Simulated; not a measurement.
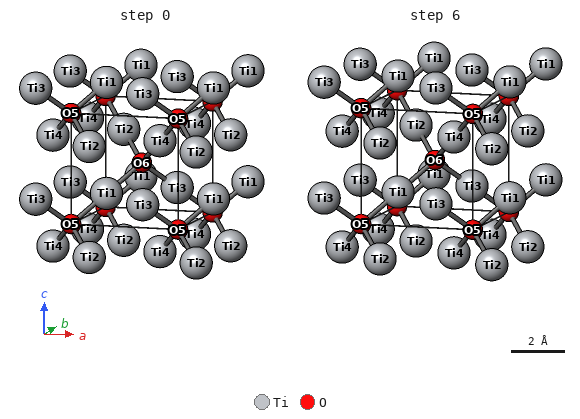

The structure of crystalline Ti2O (built on the cuprite_224 type) (coarse preliminary run) before (left) and after (right) a relaxation, at one scale.

Style: ball-and-stick. Shown: the cell of the calculation, slightly off an axis.

Case: cuprite type (Pn-3m, No. 224).

The calculation used an electronic-structure code, DFT PBE, scalar-relativistic, plane waves, PAW.

Input
```yaml
crystal:
  lattice:
    - [4.2985092713, 0.0, 0.0]
    - [0.0, 4.2985092713, 0.0]
    - [0.0, 0.0, 4.2985092713]
  atoms:
    - { symbol: Ti, position: [0.25, 0.25, 0.25], spin: 0.13 }
    - { symbol: Ti, position: [0.25, 0.75, 0.75], spin: 0.13 }
    - { symbol: Ti, position: [0.75, 0.75, 0.25], spin: 0.13 }
    - { symbol: Ti, position: [0.75, 0.25, 0.75], spin: 0.13 }
    - { symbol: O, position: [0.0, 0.0, 0.0] }
    - { symbol: O, position: [0.5, 0.5, 0.5] }
basis:
  ecutwfc: 420
kpoints:
  mp_grid: { grid: [4, 4, 4] }
hamiltonian:
  xc: pbe
scf:
  occupations: { method: gaussian, width: 0.1 }
  lower_state_search: "off"
output:
  forces: true
  stress: true
  eigenvalues: true
  populations: true
magnetization:
  spin_polarized: true
relax:
  adjacent_minimum: "off"
  f_tol: 0.04
  max_steps: 70
  cell: { stress_tol: 0.4 }
```

Command:
```bash
dft run input.yaml --threads 1 --pin off --max-ram 2560MiB --backend cpu --events-out ev --progress --plain --runs-dir out
```

Question: Summarise the run.

Answer: No atom moves by more than 0.005 Å relative to the cell. The drawn cell changes as follows: a = b = c 4.299 → 4.490 Å (+4.5 %); the volume changes by +14.0 %. Among the contacts that change: Ti1–Ti2 3.040 → 3.175 Å, Ti1–O5 1.861 → 1.944 Å. The space group stays Pn-3m (No. 224). Over 4 accepted moves (6 points after the start) the energy falls by 125 meV per atom. All forces vanish by symmetry, so only the cell relaxes. The pressure goes from 24.25 to 0.05 GPa. At 2 points the geometry stayed and the basis and grid were re-selected for the new cell (energy shift of 6.3 meV per atom at most each time). The run took 35 s on 1 thread of Arm Neoverse V2 (shared host), peak memory 0.38 GiB.
